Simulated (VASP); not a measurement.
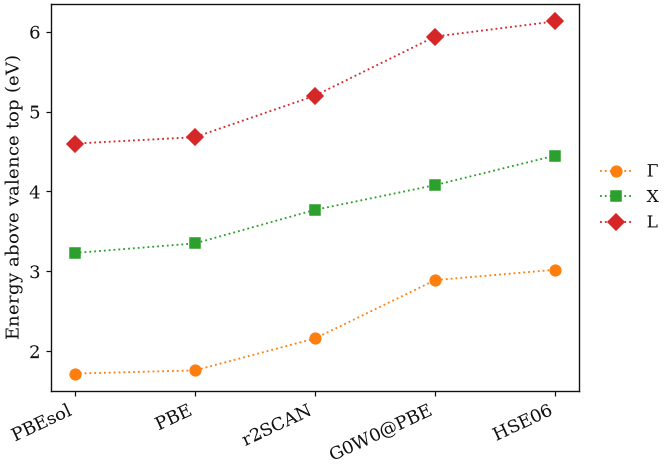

Lowest conduction level at each named k point, counted from the valence-band top at Γ, by several methods on one cell of zincblende GaN, space group F-43m, 2 atoms in the primitive cell, relaxed with r2SCAN; cubic a = 4.498 Å. All runs are without spin-orbit coupling and carry no moments. The cell is at 6 GPa in PBE.

Q: Does G0W0@PBE shift these levels rigidly from PBE?

A: The shifts are +1.13 eV at Γ, +0.73 eV at X and +1.26 eV at L: a spread of 0.53 eV on a mean of 1.04 eV, so one shift doesn't describe them. Over all 16 corrected points, named or not, the shifts from that run's own start go from +0.73 to +1.43 eV.

Q: How do the methods rank at Γ?

A: From low to high: PBEsol 1.72, PBE 1.76, r2SCAN 2.16, G0W0@PBE 2.89, HSE06 3.02 eV.

Q: Do the methods agree on which of these conduction levels is lowest?

A: Yes: all put it at Γ.

```csv
method,program,Γ (eV),X (eV),L (eV)
PBEsol,VASP,1.72,3.23,4.60
PBE,VASP,1.76,3.35,4.68
r2SCAN,VASP,2.16,3.77,5.20
G0W0@PBE,VASP,2.89,4.08,5.94
HSE06,VASP,3.02,4.45,6.13
```

Settings. PBEsol: VASP PAW recommended PBE set, 10×10×10 k mesh, 520 eV cutoff, Gaussian smearing of 0.01 eV (VASP 6.6.1). PBE: VASP PAW recommended PBE set, 10×10×10 k mesh, 520 eV cutoff, Fermi-Dirac smearing of 0.02 eV (VASP 6.6.1). r2SCAN: VASP PAW recommended PBE set, 10×10×10 k mesh, 520 eV cutoff, Gaussian smearing of 0.01 eV (VASP 6.6.1). G0W0@PBE: PBE, VASP PAW GW set, 6×6×6 k mesh, 500 eV cutoff, Gaussian smearing of 0.01 eV (VASP 6.6.1), G0W0 with empty bands 67, screening cutoff 120 eV and frequency points 64. HSE06: VASP PAW recommended PBE set, 6×6×6 k mesh, 520 eV cutoff, Gaussian smearing of 0.01 eV (VASP 6.6.1).

These are five of the 6 methods that were run on this cell. The usual form of GaN is wurtzite. PBEsol, r2SCAN and HSE06: the PAW data sets were made with another functional. LDA, GGA and most meta-GGA functionals understate gaps. G0W0@PBE: the filled d shell of Ga makes such GW gaps lie low. G0W0@PBE: the k mesh is thin for GW. HSE06: the k mesh is thin for exact exchange. The GW values are at finite bands, cutoffs and mesh, short of the basis limit.

Wall-clock times with 2 atoms in the input, where recorded: PBE single point, 18 s; r2SCAN single point, 68 s. They ran on one MPI rank of Intel Xeon Platinum 8488C. Launch command: `mpirun -np 1 vasp_std`. This isn't a like-for-like benchmark. The hosts were shared, so the times are rough.
